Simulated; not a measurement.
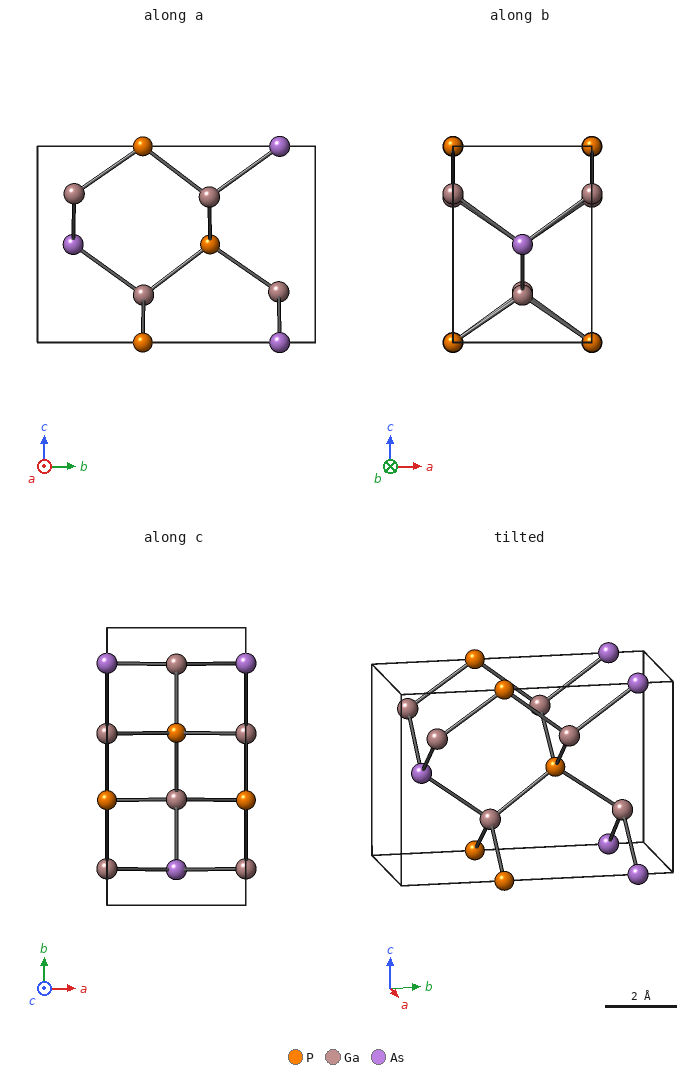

Ball-and-stick drawing of the structure, looking along the a axis, along the b axis, along the c axis and slightly off an axis. Atoms at the boundary of the conventional unit cell (the box) are drawn once for each face, edge or corner they touch.

Lattice parameters: a = 3.9317 Å, b = 7.8625 Å, c = 5.5515 Å, α = 90.000°, β = 90.000°, γ = 90.000°.

Question: Transcribe the picture into a CIF with its space group and independent sites, with free fractional coordinates to two decimals.

Answer:
```cif
data_structure
_symmetry_space_group_name_H-M 'P m n 21'
_symmetry_Int_Tables_number 31
_cell_length_a 3.9317
_cell_length_b 7.8625
_cell_length_c 5.5515
_cell_angle_alpha 90.000
_cell_angle_beta 90.000
_cell_angle_gamma 90.000
_cell_volume 171.61
loop_
_atom_site_label
_atom_site_type_symbol
_atom_site_symmetry_multiplicity
_atom_site_Wyckoff_symbol
_atom_site_fract_x
_atom_site_fract_y
_atom_site_fract_z
_atom_site_occupancy
P1 P 2 a 0.00 0.38 0.00 1
Ga1 Ga 2 a 0.50 0.38 0.24 1
As1 As 2 a 0.00 0.87 0.00 1
Ga2 Ga 2 a 0.50 0.87 0.26 1
```

Provenance: a structure type filled with these elements by a generator (whether the compound takes this form wasn't checked). A relaxation with DFT, r2SCAN, plane waves, PAW gave the geometry drawn.

Cost: the r2SCAN relaxation behind this (8 atoms in its input) took 74 s of wall time on 4 threads of Arm Neoverse V2, with a peak memory of 1 GiB. The command was `dft run input.yaml --threads 4 --pin off --max-ram 6451MiB --backend cpu --events-out ev --progress --plain --runs-dir out`. The host was shared, and the program was a development build.
